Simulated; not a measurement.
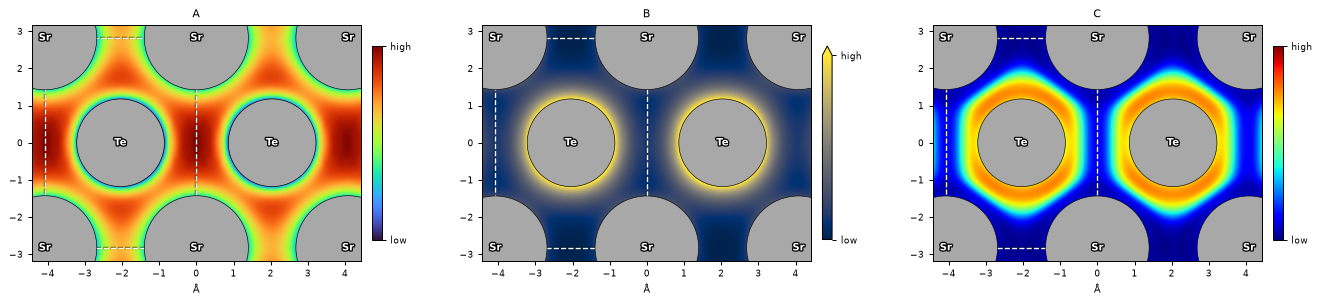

SrTe: 3 fields on the (110) plane of the conventional cell, with unlabelled colour scales. Grey discs cover the atomic cores.

Space group P4/mmm; started from the CsCl prototype, which need not be the ambient phase; changed on purpose from its base cell (biaxial xy strain -2.1%).

Computed with DFT, HSE06, plane waves, PAW.

**The panels show electron localisation function, electrostatic potential energy of an electron and valence pseudo-density in some order. Assign them.**

Panel A: electrostatic potential energy of an electron (low next to the atoms, rising into the space between them). Panel B: valence pseudo-density. Panel C: electron localisation function. From the grid: Sr–Te (3.48 Å): ρ at the midpoint is about 0.12 e/Å³, with its minimum of 0.1 e/Å³ about 1.5 Å from Sr; the ELF peaks at about 0.75 in the valence shell of Te, 1.4 Å from its nucleus, and drops to about 0.10 between the two atoms.

The HSE06 single point behind this (2 atoms in its input) took 27 s (wall time) on 4 threads of Arm Neoverse N1, with a peak memory of 1 GiB. The host was shared, and the program was a development build.
